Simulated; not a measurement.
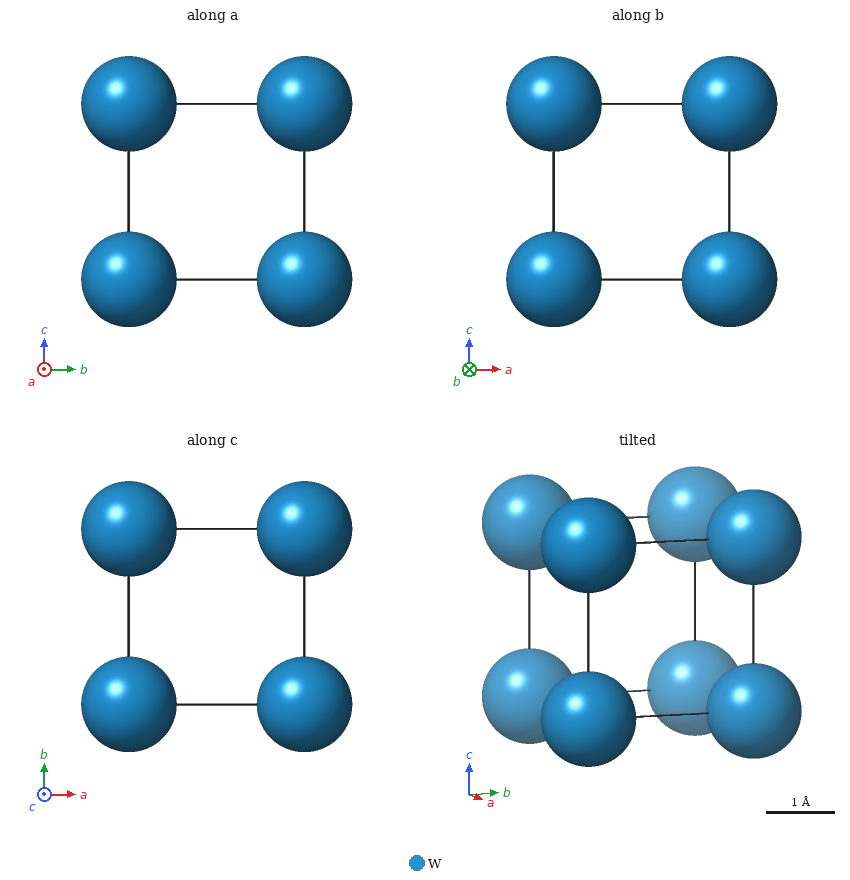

Drawn in the spheres-only manner and seen along the a axis, along the b axis, along the c axis and slightly off an axis. The edges of the conventional unit cell are marked.

Lattice parameters: a = 2.610 Å, b = 2.610 Å, c = 2.610 Å, α = 90.00°, β = 90.00°, γ = 90.00°.

> Transcribe the picture into a table of Wyckoff sites.

Space group Pm-3m (No. 221).
| atom | site | x | y | z |
| --- | --- | --- | --- | --- |
| W | 1a | 0.0000 | 0.0000 | 0.0000 |

The structure comes from a structure type filled with this element by a generator (whether the element takes this form wasn't checked). Earlier steps of the study may have refined or changed the cell and positions. An electronic-structure calculation with the program was run on it.

Cost: the PBEsol equation of state behind this took 0.83 s of wall time on 2 threads of Arm Neoverse V2. The host was shared with other jobs. The program was a development build.
